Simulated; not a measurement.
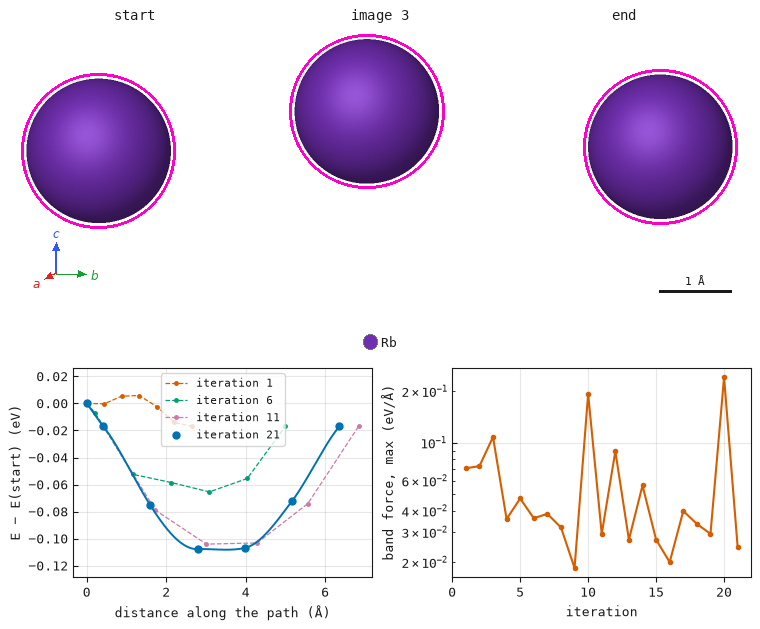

NEB run on Rb with an interstitial Rb (17 atoms in the cell). Images are numbered from 0 (start) to 6 (end). The plot follows the band through its iterations. A spheres-only model of the atoms within 3.6 Å of the middle of the path, seen slightly off an axis. The atoms that move most are ringed.

All numbers below come from DFT PBE-D3(BJ), scalar-relativistic, plane waves, PAW.

The input:
```yaml
crystal:
  lattice:
    - [11.18, 0.0, 0.0]
    - [0.0, 11.18, 0.0]
    - [0.0, 0.0, 11.18]
  atoms:
    - { symbol: Rb, position: [-0.01061398, 0.00300645, -0.00247914] }
    - { symbol: Rb, position: [0.51504032, -0.00160536, -0.00244114] }
    - { symbol: Rb, position: [-0.05635452, 0.40804106, -0.00285232] }
    - { symbol: Rb, position: [-0.02860785, 0.00671675, 0.50519667] }
    - { symbol: Rb, position: [0.25503264, 0.2479388, 0.26145393] }
    - { symbol: Rb, position: [0.53642931, 0.44968877, -0.00238807] }
    - { symbol: Rb, position: [0.53941071, -0.00907482, 0.50569414] }
    - { symbol: Rb, position: [0.73914823, 0.24719006, 0.281631] }
    - { symbol: Rb, position: [0.01894507, 0.51580194, 0.49354322] }
    - { symbol: Rb, position: [0.25568683, 0.83137789, 0.30043402] }
    - { symbol: Rb, position: [0.25492322, 0.25030709, 0.7364634] }
    - { symbol: Rb, position: [0.48691979, 0.52430576, 0.4932733] }
    - { symbol: Rb, position: [0.76317441, 0.73200293, 0.23275725] }
    - { symbol: Rb, position: [0.73878588, 0.25498648, 0.71308092] }
    - { symbol: Rb, position: [0.25511175, 0.81096282, 0.70926647] }
    - { symbol: Rb, position: [0.76357201, 0.72775984, 0.76445714] }
    - { symbol: Rb, position: [0.21800629, 0.62497385, 0.01574134] }
basis:
  ecutwfc: 420.0
kpoints:
  mp_grid: { grid: [2, 2, 2] }
hamiltonian:
  xc: pbe
  dispersion: d3bj
scf:
  occupations: { method: gaussian, width: 0.1 }
  lower_state_search: "off"
neb:
  images: 5
  f_tol: 0.03
  initial_path: linear
  max_iterations: 41
  final_atoms:
    - { symbol: Rb, position: [-0.02968144, 0.02879816, -0.00175362] }
    - { symbol: Rb, position: [0.49868441, 0.01932009, -0.00158853] }
    - { symbol: Rb, position: [-0.10568169, 0.43677835, -0.00248115] }
    - { symbol: Rb, position: [0.02565858, -0.01071028, 0.49584133] }
    - { symbol: Rb, position: [0.22965402, 0.27083417, 0.23491876] }
    - { symbol: Rb, position: [0.5002505, 0.49064555, -0.00138223] }
    - { symbol: Rb, position: [0.48316291, 0.04796624, 0.50378585] }
    - { symbol: Rb, position: [0.75142169, 0.23166522, 0.28513583] }
    - { symbol: Rb, position: [0.01360863, 0.51991695, 0.49639705] }
    - { symbol: Rb, position: [0.324657, 0.76342159, 0.29752507] }
    - { symbol: Rb, position: [0.22727151, 0.27186917, 0.76374114] }
    - { symbol: Rb, position: [0.5090378, 0.47550043, 0.50284247] }
    - { symbol: Rb, position: [0.74995863, 0.7580033, 0.26085301] }
    - { symbol: Rb, position: [0.75618397, 0.23116314, 0.7108025] }
    - { symbol: Rb, position: [0.31131485, 0.76231995, 0.70840689] }
    - { symbol: Rb, position: [0.75031753, 0.75800506, 0.73746823] }
    - { symbol: Rb, position: [0.12448033, 0.69234637, 0.01012534] }
  order_check: true
```

Command:
```bash
dft run input.yaml --threads 4 --pin off --max-ram 10240MiB --backend cpu --events-out ev --progress --plain --runs-dir out
```

### How did the profile develop, and is the result final?

The run is converged, with reservations. The band converged in 21 iterations. The largest component of the band force went from 0.071 to 0.024 eV/Å. The first iteration put the highest image at 0.006 eV. There is no barrier: the inner images dip to −0.108 eV relative to the start, below both ends (the end lies at −0.017 eV), so the ends aren't minima along this motion.

Cost: 17 min on 4 threads of Intel(R) Xeon(R) Platinum 8488C (Sapphire Rapids), with other jobs on the host, peak memory 5.7 GiB.
